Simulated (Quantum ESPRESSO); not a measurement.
# PtS (P-6m2) in Quantum ESPRESSO: reference runs

Aim: a first look at PtS with PBE, on the cell as given and on a disturbed one.

Everything below comes from runs of Quantum ESPRESSO 7.5. Logs are shortened: lines on timing, memory, paths and dates and some standing lists are left out, and cuts for length are marked.

## (1) The crystal as given

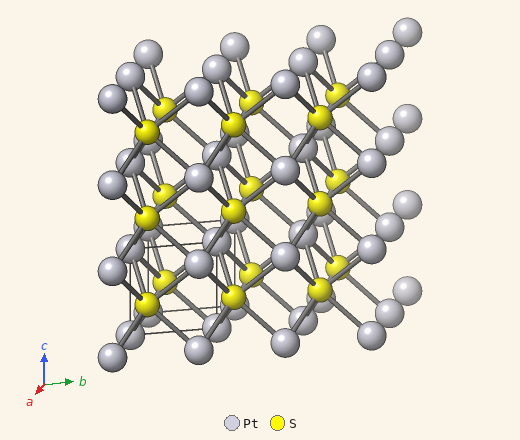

The structure, seen slightly off an axis (platinum light grey, sulfur yellow).

The cell comes from a database or a generator and needn't be the stable form of this composition.

## (2) Single point, PBE

Input file pw.in:

```
&CONTROL
  calculation = 'scf'
  prefix = 'pwscf'
  outdir = './tmp'
  pseudo_dir = './pseudo'
  tprnfor = .true.
  tstress = .true.
  disk_io = 'nowf'
/
&SYSTEM
  ibrav = 0
  nat = 2
  ntyp = 2
  ecutwfc = 55
  ecutrho = 440
  nbnd = 18
  occupations = 'smearing'
  smearing = 'fd'
  degauss = 0.00367493
/
&ELECTRONS
  conv_thr = 4d-10
  electron_maxstep = 120
  mixing_beta = 0.5
/
ATOMIC_SPECIES
Pt   195.0840 pt_pbe_v1.4.uspp.F.UPF
S     32.0600 s_pbe_v1.4.uspp.F.UPF
CELL_PARAMETERS angstrom
   3.5287612800    0.0000000000    0.0000000000
  -1.7643806400    3.0559969200    0.0000000000
   0.0000000000    0.0000000000    3.4438961800
ATOMIC_POSITIONS crystal
Pt     0.0000000000    0.0000000000    0.0000000000
S      0.6666666667    0.3333333333    0.5000000000
K_POINTS automatic
9 9 8 0 0 0
```

Potentials or basis: SSSP 1.3 efficiency PBE.

Run with:

```
$ OMP_NUM_THREADS=1 pw.x -in pw.in > pw.out
```

pw.out:

```text
This program is part of the open-source Quantum ESPRESSO suite
     for quantum simulation of materials; please cite
         "P. Giannozzi et al., J. Phys.:Condens. Matter 21 395502 (2009);
         "P. Giannozzi et al., J. Phys.:Condens. Matter 29 465901 (2017);
         "P. Giannozzi et al., J. Chem. Phys. 152 154105 (2020);
     in publications or presentations arising from this work. More details at

     Message from routine setup:
     using ibrav=0 with symmetry is DISCOURAGED, use correct ibrav instead

     G-vector sticks info
     --------------------
     sticks:   dense  smooth     PW     G-vecs:    dense   smooth      PW
     Sum        1345     673    199                39055    13807    2351

     Using Slab Decomposition

     bravais-lattice index     =            0
     lattice parameter (alat)  =       6.6684  a.u.
     unit-cell volume          =     250.6235 (a.u.)^3
     number of atoms/cell      =            2
     number of atomic types    =            2
     number of electrons       =        22.00
     number of Kohn-Sham states=           18
     kinetic-energy cutoff     =      55.0000  Ry
     charge density cutoff     =     440.0000  Ry
     scf convergence threshold =      4.0E-10
     mixing beta               =       0.5000
     number of iterations used =            8  plain     mixing
     Exchange-correlation=  SLA  PW   PBX  PBC
                           (   1   4   3   4   0   0   0)

     celldm(1)=   6.668392  celldm(2)=   0.000000  celldm(3)=   0.000000
     celldm(4)=   0.000000  celldm(5)=   0.000000  celldm(6)=   0.000000

     crystal axes: (cart. coord. in units of alat)
               a(1) = (   1.000000   0.000000   0.000000 )
               a(2) = (  -0.500000   0.866025   0.000000 )
               a(3) = (   0.000000   0.000000   0.975950 )

     reciprocal axes: (cart. coord. in units 2 pi/alat)
               b(1) = (  1.000000  0.577350 -0.000000 )
               b(2) = (  0.000000  1.154701  0.000000 )
               b(3) = (  0.000000 -0.000000  1.024642 )

     PseudoPot. # 1 for Pt read from file:
     pt_pbe_v1.4.uspp.F.UPF
     Pseudo is Ultrasoft + core correction, Zval = 16.0
     Generated by new atomic code, or converted to UPF format
     Using radial grid of  985 points,  6 beta functions with:
                l(1) =   0
                l(2) =   0
                l(3) =   1
                l(4) =   1
                l(5) =   2
                l(6) =   2
     Q(r) pseudized with  8 coefficients,  rinner =    1.300   1.300   1.300
                                                       1.300   1.300

     PseudoPot. # 2 for S  read from file:
     s_pbe_v1.4.uspp.F.UPF
     Pseudo is Ultrasoft + core correction, Zval =  6.0
     Generated by new atomic code, or converted to UPF format
     Using radial grid of  907 points,  6 beta functions with:
                l(1) =   0
                l(2) =   0
                l(3) =   1
                l(4) =   1
                l(5) =   2
                l(6) =   2
     Q(r) pseudized with  8 coefficients,  rinner =    1.300   1.300   1.300
                                                       1.300   1.300

     atomic species   valence    mass     pseudopotential
     Pt               16.00   195.08400     Pt( 1.00)
     S                 6.00    32.06000     S ( 1.00)

     12 Sym. Ops. (no inversion) found

   Cartesian axes

     site n.     atom                  positions (alat units)
         1        Pt     tau(   1) = (   0.0000000   0.0000000   0.0000000  )
         2        S      tau(   2) = (   0.5000000   0.2886751   0.4879752  )

     number of k points=    60  Fermi-Dirac smearing, width (Ry)=  0.0037
                       cart. coord. in units 2pi/alat
        k(    1) = (   0.0000000   0.0000000   0.0000000), wk =   0.0030864
        k(    2) = (   0.0000000   0.0000000   0.1280803), wk =   0.0061728
        k(    3) = (   0.0000000   0.0000000   0.2561605), wk =   0.0061728
        k(    4) = (   0.0000000   0.0000000   0.3842408), wk =   0.0061728
        k(    5) = (   0.0000000   0.0000000  -0.5123211), wk =   0.0030864
        k(    6) = (   0.0000000   0.1283001   0.0000000), wk =   0.0185185
[... 52 lines left out ...]
        k(   59) = (   0.3333333   0.5773503   0.3842408), wk =   0.0123457
        k(   60) = (   0.3333333   0.5773503  -0.5123211), wk =   0.0061728

     Dense  grid:    39055 G-vectors     FFT dimensions: (  45,  45,  45)

     Smooth grid:    13807 G-vectors     FFT dimensions: (  32,  32,  32)

     Initial potential from superposition of free atoms

     starting charge      21.5000, renormalised to      22.0000

     negative rho (up, down):  1.865E-01 0.000E+00
     Starting wfcs are   16 randomized atomic wfcs +    2 random wfcs

     Self-consistent Calculation

     iteration #  1     ecut=    55.00 Ry     beta= 0.50
     Davidson diagonalization with overlap
     ethr =  1.00E-02,  avg # of iterations =  4.9

     negative rho (up, down):  1.731E-01 0.000E+00

     total energy              =    -234.00881169 Ry
     estimated scf accuracy    <       1.58978379 Ry

     iteration #  2     ecut=    55.00 Ry     beta= 0.50
     Davidson diagonalization with overlap
     ethr =  7.23E-03,  avg # of iterations =  2.0

     negative rho (up, down):  1.763E-01 0.000E+00

     total energy              =    -234.48450538 Ry
     estimated scf accuracy    <       1.70863045 Ry
[... 64 lines left out ...]
     iteration # 10     ecut=    55.00 Ry     beta= 0.50
     Davidson diagonalization with overlap
     ethr =  1.06E-11,  avg # of iterations =  2.0

     negative rho (up, down):  1.758E-01 0.000E+00

     total energy              =    -234.73428575 Ry
     estimated scf accuracy    <          4.2E-10 Ry

     iteration # 11     ecut=    55.00 Ry     beta= 0.50
     Davidson diagonalization with overlap
     ethr =  1.91E-12,  avg # of iterations =  1.3

     negative rho (up, down):  1.758E-01 0.000E+00

     End of self-consistent calculation

          k = 0.0000 0.0000 0.0000 (  1725 PWs)   bands (ev):

   -39.9334 -39.8313 -39.8313  -2.3041   8.3331   8.3331   8.5422   9.8590
    10.3196  10.3196  12.7420  12.7609  12.7609  19.9206  20.2392  20.2392
    25.4608  26.4502

          k = 0.0000 0.0000 0.1281 (  1713 PWs)   bands (ev):

   -39.9362 -39.8310 -39.8310  -2.1720   7.9161   8.3959   8.3959   9.7210
    10.1139  10.1139  12.8422  12.8422  13.6506  20.2488  20.4067  20.4067
    25.2270  25.5033

          k = 0.0000 0.0000 0.2562 (  1713 PWs)   bands (ev):

   -39.9430 -39.8305 -39.8305  -1.8181   6.4947   8.5315   8.5315   9.7626
     9.7626  10.0697  12.8497  12.8497  15.1032  20.5768  21.0486  21.0486
    24.1740  25.4746
[... 331 lines left out ...]
          k = 0.3333 0.5774 0.3842 (  1731 PWs)   bands (ev):

   -39.9470 -39.8441 -39.8432  -0.6258   6.4477   6.7733   7.6499   9.9789
    10.9473  11.0699  12.5120  12.8931  13.8014  16.6035  21.0683  21.7259
    23.9747  26.5328

          k = 0.3333 0.5774-0.5123 (  1746 PWs)   bands (ev):

   -39.9498 -39.8439 -39.8430  -0.5749   6.3231   6.6013   8.1729  10.0202
    10.9842  11.0639  12.4007  13.0234  13.8198  15.5105  20.9455  21.6047
    25.4310  26.4918

     the Fermi energy is    12.3150 ev

!    total energy              =    -234.73428575 Ry
     estimated scf accuracy    <          1.8E-11 Ry
     smearing contrib. (-TS)   =      -0.00063144 Ry
     internal energy E=F+TS    =    -234.73365430 Ry

     The total energy is F=E-TS. E is the sum of the following terms:
     one-electron contribution =     -57.25883915 Ry
     hartree contribution      =      41.72637135 Ry
     xc contribution           =     -65.16934688 Ry
     ewald contribution        =    -154.03183962 Ry

     convergence has been achieved in  11 iterations

     negative rho (up, down):  1.758E-01 0.000E+00

     Forces acting on atoms (cartesian axes, Ry/au):

     atom    1 type  1   force =     0.00000000    0.00000000    0.00000000
     atom    2 type  2   force =     0.00000000   -0.00000000    0.00000000

     Total force =     0.000000     Total SCF correction =     0.000000

     Computing stress (Cartesian axis) and pressure

     negative rho (up, down):  1.758E-01 0.000E+00
          total   stress  (Ry/bohr**3)                   (kbar)     P=     -119.45
  -0.00070534   0.00000000   0.00000000         -103.76        0.00        0.00
   0.00000000  -0.00070534   0.00000000            0.00     -103.76        0.00
   0.00000000  -0.00000000  -0.00102532            0.00       -0.00     -150.83

=------------------------------------------------------------------------------=
   JOB DONE.
=------------------------------------------------------------------------------=
```

Wall time 33 s (1 thread of Arm Neoverse V1, shared host); peak memory 0.19 GiB.

Results:

| Quantity | Value |
| --- | --- |
| Free energy | -3193.7227 eV |
| Pressure | -11.9 GPa |
| Band gap on the k mesh | none (metal or under the smearing width) |

Spin-orbit coupling is left out, which matters for the levels of Pt.

## (3) Single point, PBE (atoms moved at random, drawn with an rms of 0.05 Å)

pw.in, as its differences from that of step 2:

```diff
@@ -33,4 +33,4 @@
 ATOMIC_POSITIONS crystal
-Pt     0.0000000000    0.0000000000    0.0000000000
-S      0.6666666667    0.3333333333    0.5000000000
+Pt     0.0095370000    0.0036980000   -0.0153600000
+S      0.6494730000    0.3289140000    0.5061180000
 K_POINTS automatic
```

Potentials or basis: SSSP 1.3 efficiency PBE.

Run with:

```
$ OMP_NUM_THREADS=1 pw.x -in pw.in > pw.out
```

pw.out:

```text
This program is part of the open-source Quantum ESPRESSO suite
     for quantum simulation of materials; please cite
[... 6 lines left out ...]
     --------------------
     sticks:   dense  smooth     PW     G-vecs:    dense   smooth      PW
     Sum        1345     673    199                39055    13807    2351

     Using Slab Decomposition

     bravais-lattice index     =            0
     lattice parameter (alat)  =       6.6684  a.u.
     unit-cell volume          =     250.6235 (a.u.)^3
     number of atoms/cell      =            2
     number of atomic types    =            2
     number of electrons       =        22.00
     number of Kohn-Sham states=           18
     kinetic-energy cutoff     =      55.0000  Ry
     charge density cutoff     =     440.0000  Ry
     scf convergence threshold =      4.0E-10
     mixing beta               =       0.5000
     number of iterations used =            8  plain     mixing
     Exchange-correlation=  SLA  PW   PBX  PBC
                           (   1   4   3   4   0   0   0)

     celldm(1)=   6.668392  celldm(2)=   0.000000  celldm(3)=   0.000000
     celldm(4)=   0.000000  celldm(5)=   0.000000  celldm(6)=   0.000000

     crystal axes: (cart. coord. in units of alat)
               a(1) = (   1.000000   0.000000   0.000000 )
               a(2) = (  -0.500000   0.866025   0.000000 )
               a(3) = (   0.000000   0.000000   0.975950 )

     reciprocal axes: (cart. coord. in units 2 pi/alat)
               b(1) = (  1.000000  0.577350 -0.000000 )
               b(2) = (  0.000000  1.154701  0.000000 )
               b(3) = (  0.000000 -0.000000  1.024642 )

     PseudoPot. # 1 for Pt read from file:
     pt_pbe_v1.4.uspp.F.UPF
     Pseudo is Ultrasoft + core correction, Zval = 16.0
     Generated by new atomic code, or converted to UPF format
     Using radial grid of  985 points,  6 beta functions with:
                l(1) =   0
                l(2) =   0
                l(3) =   1
                l(4) =   1
                l(5) =   2
                l(6) =   2
     Q(r) pseudized with  8 coefficients,  rinner =    1.300   1.300   1.300
                                                       1.300   1.300

     PseudoPot. # 2 for S  read from file:
     s_pbe_v1.4.uspp.F.UPF
     Pseudo is Ultrasoft + core correction, Zval =  6.0
     Generated by new atomic code, or converted to UPF format
     Using radial grid of  907 points,  6 beta functions with:
                l(1) =   0
                l(2) =   0
                l(3) =   1
                l(4) =   1
                l(5) =   2
                l(6) =   2
     Q(r) pseudized with  8 coefficients,  rinner =    1.300   1.300   1.300
                                                       1.300   1.300

     atomic species   valence    mass     pseudopotential
     Pt               16.00   195.08400     Pt( 1.00)
     S                 6.00    32.06000     S ( 1.00)

     No symmetry found

   Cartesian axes

     site n.     atom                  positions (alat units)
         1        Pt     tau(   1) = (   0.0076880   0.0032026  -0.0149906  )
         2        S      tau(   2) = (   0.4850160   0.2848479   0.4939461  )

     number of k points=   325  Fermi-Dirac smearing, width (Ry)=  0.0037

     Number of k-points >= 100: set verbosity='high' to print them.

     Dense  grid:    39055 G-vectors     FFT dimensions: (  45,  45,  45)

     Smooth grid:    13807 G-vectors     FFT dimensions: (  32,  32,  32)

     Initial potential from superposition of free atoms

     starting charge      21.5000, renormalised to      22.0000

     negative rho (up, down):  1.885E-01 0.000E+00
     Starting wfcs are   16 randomized atomic wfcs +    2 random wfcs

     Self-consistent Calculation

     iteration #  1     ecut=    55.00 Ry     beta= 0.50
     Davidson diagonalization with overlap
     ethr =  1.00E-02,  avg # of iterations =  4.8

     negative rho (up, down):  1.753E-01 0.000E+00

     total energy              =    -234.01463430 Ry
     estimated scf accuracy    <       1.58710390 Ry

     iteration #  2     ecut=    55.00 Ry     beta= 0.50
     Davidson diagonalization with overlap
     ethr =  7.21E-03,  avg # of iterations =  2.0

     negative rho (up, down):  1.787E-01 0.000E+00

     total energy              =    -234.48718861 Ry
     estimated scf accuracy    <       1.68951608 Ry

     iteration #  3     ecut=    55.00 Ry     beta= 0.50
     Davidson diagonalization with overlap
     ethr =  7.21E-03,  avg # of iterations =  1.0

     negative rho (up, down):  1.779E-01 0.000E+00

     total energy              =    -234.73288828 Ry
     estimated scf accuracy    <       0.00628324 Ry

     iteration #  4     ecut=    55.00 Ry     beta= 0.50
     Davidson diagonalization with overlap
     ethr =  2.86E-05,  avg # of iterations =  6.6
[... 28 lines left out ...]
     negative rho (up, down):  1.782E-01 0.000E+00

     total energy              =    -234.73611482 Ry
     estimated scf accuracy    <       0.00000058 Ry

     iteration #  8     ecut=    55.00 Ry     beta= 0.50
     Davidson diagonalization with overlap
     ethr =  2.64E-09,  avg # of iterations =  2.1

     negative rho (up, down):  1.782E-01 0.000E+00

     total energy              =    -234.73611495 Ry
     estimated scf accuracy    <          5.1E-09 Ry

     iteration #  9     ecut=    55.00 Ry     beta= 0.50
     Davidson diagonalization with overlap
     ethr =  2.32E-11,  avg # of iterations =  3.7

     negative rho (up, down):  1.782E-01 0.000E+00

     End of self-consistent calculation

     Number of k-points >= 100: set verbosity='high' to print the bands.

     the Fermi energy is    12.3302 ev

!    total energy              =    -234.73611496 Ry
     estimated scf accuracy    <          3.7E-10 Ry
     smearing contrib. (-TS)   =      -0.00050323 Ry
     internal energy E=F+TS    =    -234.73561172 Ry

     The total energy is F=E-TS. E is the sum of the following terms:
     one-electron contribution =     -57.39677832 Ry
     hartree contribution      =      41.78805087 Ry
     xc contribution           =     -65.17370829 Ry
     ewald contribution        =    -153.95317599 Ry

     convergence has been achieved in   9 iterations

     negative rho (up, down):  1.782E-01 0.000E+00

     Forces acting on atoms (cartesian axes, Ry/au):

     atom    1 type  1   force =     0.01317930    0.00474552   -0.00821508
     atom    2 type  2   force =    -0.01317930   -0.00474552    0.00821508

     Total force =     0.022965     Total SCF correction =     0.000015

     Computing stress (Cartesian axis) and pressure

     negative rho (up, down):  1.782E-01 0.000E+00
          total   stress  (Ry/bohr**3)                   (kbar)     P=     -116.86
  -0.00070996  -0.00010503  -0.00002371         -104.44      -15.45       -3.49
  -0.00010503  -0.00066118  -0.00001080          -15.45      -97.26       -1.59
  -0.00002371  -0.00001080  -0.00101197           -3.49       -1.59     -148.87

=------------------------------------------------------------------------------=
   JOB DONE.
=------------------------------------------------------------------------------=
```

Run time: 1.9 min. Hardware: 1 thread of Arm Neoverse V1, shared host; peak memory 0.32 GiB.

Results:

* Free energy: -3193.7475 eV
* Pressure: -11.7 GPa
* Largest force: 0.418 eV/Å
* Band gap on the k mesh: none (metal or under the smearing width)

Forces in eV/Å, atoms in the order of the input:
```
Pt   0.339  0.122 -0.211
S   -0.339 -0.122  0.211
```

Stress tensor (GPa, compression positive):
```
-10.44  -1.55  -0.35
 -1.55  -9.73  -0.16
 -0.35  -0.16 -14.89
```
